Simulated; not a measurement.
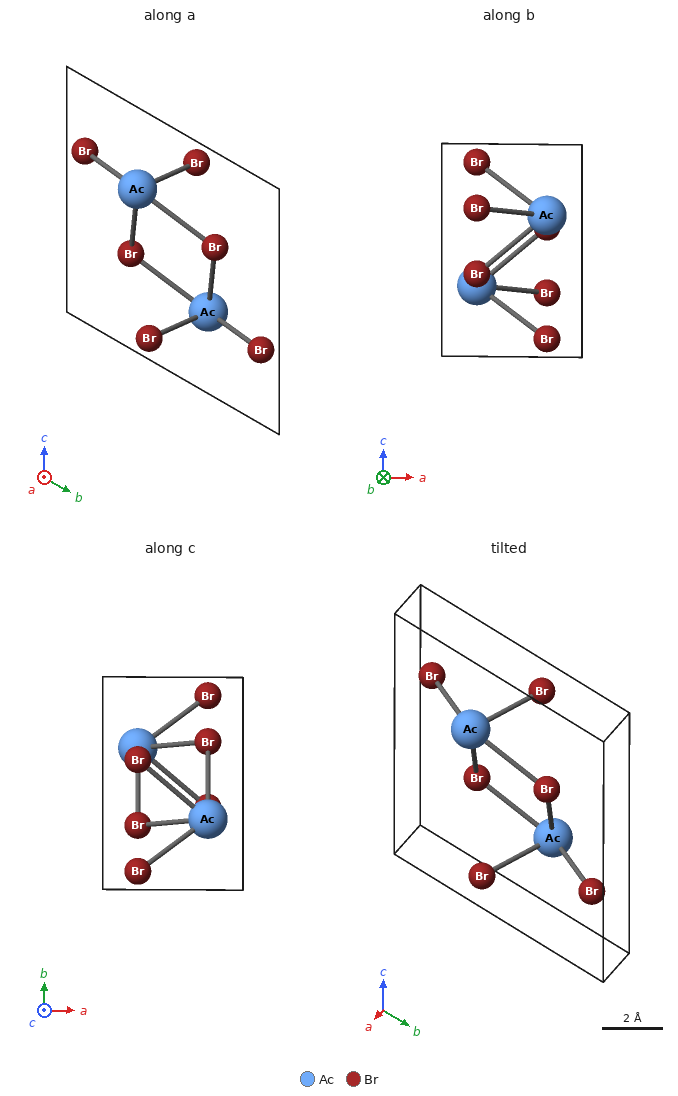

A ball-and-stick rendering, viewed along the a axis, along the b axis, along the c axis and slightly off an axis. The edges of the conventional unit cell are marked.

Lattice parameters: a = 4.712 Å, b = 8.247 Å, c = 8.248 Å, α = 120.00°, β = 90.50°, γ = 90.00°. Put a along x and b in the xy plane.

Question: Transcribe the picture into a POSCAR file, with free fractional coordinates to two decimals.

Answer:
```
Ac Br
1.0
     4.712    0.000    0.000
     0.000    8.247    0.000
    -0.071   -4.124    7.142
Ac Br
2 6
Direct
  0.75 0.3333 0.6667
  0.25 0.6667 0.3333
  0.75 0.91 0.30
  0.75 0.39 0.09
  0.75 0.70 0.61
  0.25 0.09 0.70
  0.25 0.61 0.91
  0.25 0.30 0.39
```

The cell started as a structure type known for this compound. The cell was then strained or its atoms displaced on purpose. It was run through an electronic-structure code as a DFT input.

Run time: the PBE single point with spin-orbit coupling behind this (8 atoms in its input) took 1.9 min of wall time on 8 threads (processor not recorded). The program was a development build.
